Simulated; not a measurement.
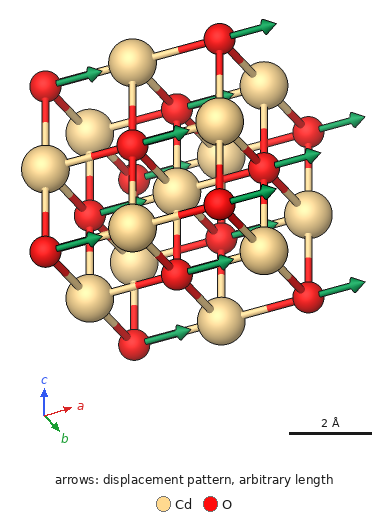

The lowest optical mode of solid CdO (a generated structure), space group Fm-3m (No. 225), at the zone centre. The green arrows give the relative displacements of the atoms. The picture is a ball-and-stick view of the conventional cell (4 times the calculation's cell), seen from a free direction. Lengths and directions refer to the drawn axes.

Theory: DFT PBE, scalar-relativistic, plane waves, PAW. (plane-wave cutoff 420 eV; k-point mesh 20 × 20 × 20; occupations fermi dirac; smearing width 0.15 eV; no spin polarisation)

The frequencies depend somewhat on the k-mesh and the smearing.

### Is this crystal at a minimum with respect to the drawn distortion?

Yes: this softest mode has a real frequency, and so have all others here. That speaks for this wave vector alone: the rest of the zone isn't judged here. This is the T₁u mode (triply degenerate; one member of the set is drawn) at 28.2 meV, the only optical level, infrared-active by symmetry. The O sublattice moves against the Cd sublattice, along a; it stretches short Cd–O bonds (2.38 Å); the kinetic energy is shared as O 88 %, Cd 12 %. In this calculation the crystal has no gap, so free carriers would screen its infrared response.

Timing: the PBE phonon run behind this took 21 min on 4 threads of Arm Neoverse V1, with a peak memory of 5.4 GiB. Launch command: `dft run input.yaml --threads 4 --pin off --max-ram 8192MiB --backend cpu --events-out ev --progress --plain --runs-dir out`. The host was shared, and the program was a development build.
